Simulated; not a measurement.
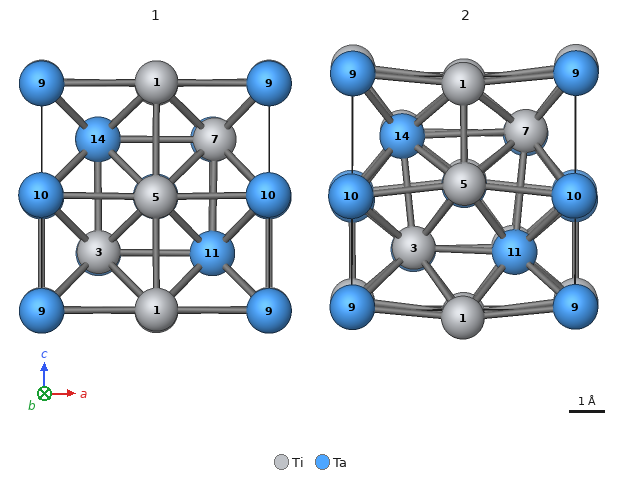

Two geometries of a crystal of TaTi (a generated structure, set up in P1) (coarse preliminary run), drawn at one scale. One is the start of a relaxation, the other its converged end. A ball-and-stick model of the cell of the calculation, seen along the b axis.

Method: DFT PBEsol, scalar-relativistic, plane waves, PAW. (plane-wave cutoff 420 eV; k-point mesh 2 × 2 × 2; occupations gaussian; smearing width 0.1 eV; mesh shifted by (0.5, 0.5, 0.5); no spin polarisation; cell and atoms relaxed; force threshold 0.04 eV/Å; at most 50 steps)

Which of the two is the end point?

Structure 2 is the relaxed one. Case: elements placed on the bcc lattice at random. After 10 accepted moves (13 points after the start) the energy has fallen by 45.3 meV per atom. The largest force component goes from 0.24 to 0.03 eV/Å. Pressure: −5.54 GPa at the start and 0.07 GPa at the end. The line search rejected the trial steps at points 1, 6 of the run, counted from 0. At 1 point the geometry stayed and the basis and grid were re-selected for the new cell (energy shift of 0.1 meV per atom at most each time). A Ti atom moves most relative to the cell: 0.28 Å roughly along +c. Largest moves by element: Ti 0.28 Å, Ta 0.24 Å. The volume changes by −3.1 %, with a 6.585 → 6.463 Å (−1.9 %), b 6.585 → 6.329 Å (−3.9 %), c 6.585 → 6.771 Å (+2.8 %), α 90.0° → 88.2°, β 90.0° → 89.8°, γ 90.0° → 89.8°. Among the contacts that change: Ti–Ti 3.269 → 3.872 Å, Ti–Ti 3.316 → 2.900 Å, Ta–Ti 3.281 → 2.886 Å, Ta–Ti 3.294 → 2.925 Å. The space group stays P1 (No. 1).

Limits of the set-up: the k-point mesh may be coarse for a cell with partly filled bands.

Time and hardware: the PBEsol cell relaxation behind this (16 atoms in its input) took 82 s on 4 threads of Arm Neoverse V2, with a peak memory of 0.92 GiB. The command was `dft run input.yaml --threads 4 --pin off --max-ram 9216MiB --backend cpu --events-out ev --progress --plain --runs-dir out`. The host was shared, so the time is rough. The program was a development build.
